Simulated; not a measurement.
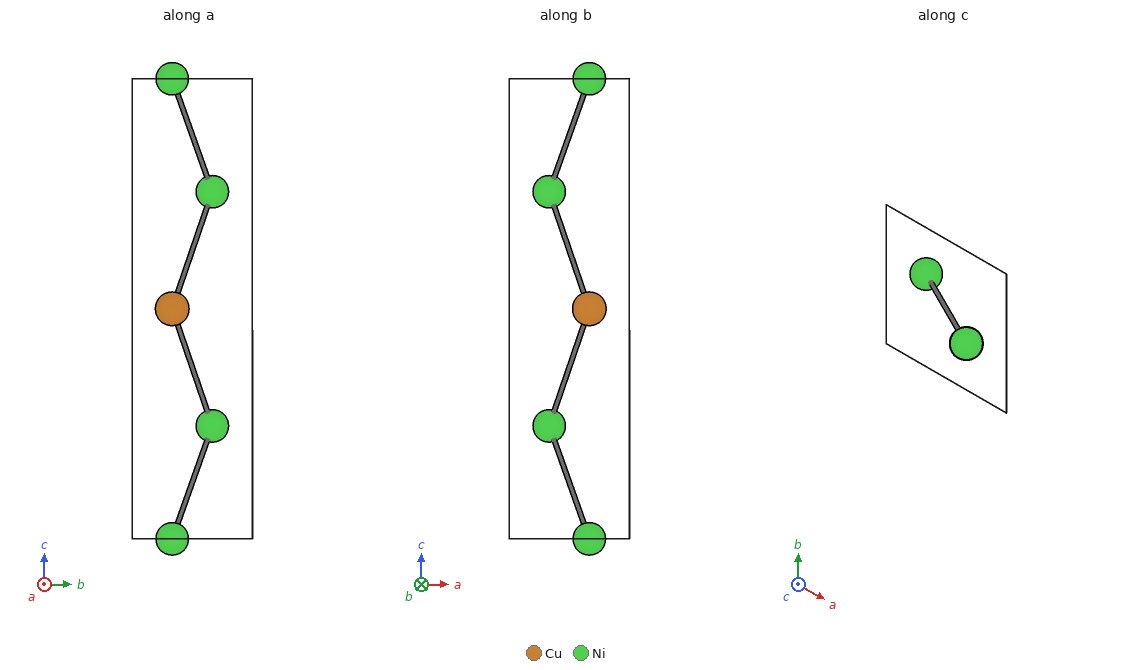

View along the a axis, along the b axis and along the c axis, drawn as a ball-and-stick model. Lines trace the edges of the conventional unit cell.

Lattice parameters: a = 2.496 Å, b = 2.496 Å, c = 8.264 Å, α = 90.00°, β = 90.00°, γ = 120.00°. Put a along x and b in the xy plane.

Question: Write down what is shown as a POSCAR file, with free fractional coordinates to two decimals.

Answer:
```
Cu Ni
1.0
     2.496    0.000    0.000
    -1.248    2.162    0.000
     0.000    0.000    8.264
Cu Ni
1 3
Direct
  0.6667 0.3333 0.50
  0.3333 0.6667 0.75
  0.3333 0.6667 0.25
  0.6667 0.3333 0.00
```

It goes back to a structure type filled with these elements by a generator (whether the compound takes this form wasn't checked). Atoms and cell were optimised with DFT PBE, scalar-relativistic, plane waves, PAW.

The PBE cell relaxation behind this (4 atoms in its input) took 22 min of wall time on one thread of Arm Neoverse N1, with a peak memory of 0.94 GiB. The host was shared, so the time is rough. The program was a development build.
